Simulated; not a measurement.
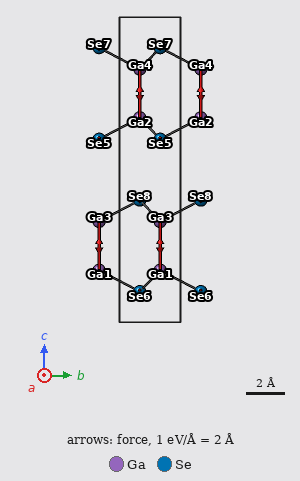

Starting geometry of solid GaSe (a generated structure, set up in P6_3/mmc) with the computed forces as red arrows. The picture is a ball-and-stick view of the cell of the calculation, reduced to other axes, seen along the a axis. Lengths and directions refer to the drawn axes.

The start is a swapped structure.

Method: DFT, PAW plane waves, r2SCAN.

Input
```yaml
crystal:
  lattice:
    - [1.892762, 3.278358, 0.0]
    - [-1.892762, 3.278358, 0.0]
    - [0.0, 0.0, 16.366978]
  atoms:
    - { symbol: Ga, position: [0.33333, 0.33334, 0.17] }
    - { symbol: Ga, position: [0.66666, 0.66667, 0.67] }
    - { symbol: Ga, position: [0.33333, 0.33334, 0.33] }
    - { symbol: Ga, position: [0.66667, 0.66667, 0.83] }
    - { symbol: Se, position: [0.33333, 0.33334, 0.6] }
    - { symbol: Se, position: [0.66666, 0.66667, 0.1] }
    - { symbol: Se, position: [0.33333, 0.33334, 0.9] }
    - { symbol: Se, position: [0.66667, 0.66667, 0.4] }
  symmetry: { tolerance: 0.0003 }
kpoints:
  mp_grid: { grid: [12, 12, 2], shift: [0, 0, 0] }
magnetization:
  spin_polarized: false
scf:
  occupations: { method: fermi_dirac }
  lower_state_search: "off"
hamiltonian:
  pseudopotentials: { kind: paw }
  xc: r2scan
basis:
  ecutwfc: 500
  fft_grid_basis: typed
relax:
  max_steps: 40
  cell: { p_target: 20.0 }
output:
  forces: true
  stress: true
  eigenvalues: true
  bader: true
  populations: true
  elf: true
  write_potential: true
  volumetric_format: npy
  dos:
    e_range: [-12, 8]
    de: 0.05
    projected: { site_lists: { Ga: [Ga], Se: [Se] } }
checkpoint:
  read: saved_state
```

Launched with:
```bash
dft run input.yaml --threads 2 --pin off --max-ram 2560MiB --backend cpu --events-out ev --progress --plain --runs-dir out
```

**Is this structure relaxed? If not, where do the atoms go?**

It isn't relaxed: the largest force vector, on Ga atoms, is 0.90 eV/Å. The final displacements have little in common with the starting forces (cosine between the two patterns −0.08). The largest moves relative to the cell, 0.19 Å, are those of Se5, Se6, Se7 and Se8. Se5 goes along −c. Ga stays in place. The drawn cell changes as follows: a = b 3.786 → 3.490 Å (−7.8 %), c 16.367 → 14.394 Å (−12.1 %); the volume changes by −25.3 %. Some distances before and after: Se5–Se8 3.936 → 3.217 Å, Ga1–Ga3 2.619 → 2.296 Å, Ga1–Se6 2.468 → 2.343 Å. Among the angles between lasting bonds that change: Ga1–Se6–Ga1 100.2° → 96.3°, Se6–Ga1–Se6 100.2° → 96.3°, Ga3–Ga1–Se6 117.7° → 120.7°. The space group stays P6_3/mmc (No. 194). The energy rises by 257 meV per atom in 5 accepted moves (8 points after the start). With the target pressure of 20 GPa, the enthalpy E + pV changes by −543 meV per atom. Largest force component: 0.9 eV/Å at the start, 0.0066 eV/Å at the end. The pressure goes from −1.26 to 19.99 GPa. The line search rejected the trial steps at points 3, 6 of the run, counted from 0. The SCF was repeated once at an unchanged geometry on a basis and grid sized afresh for the cell, which shifted the energy by 0.6 meV per atom at most. The run took 11 min on 2 threads of Arm Neoverse N1 (shared host), peak memory 1.2 GiB.
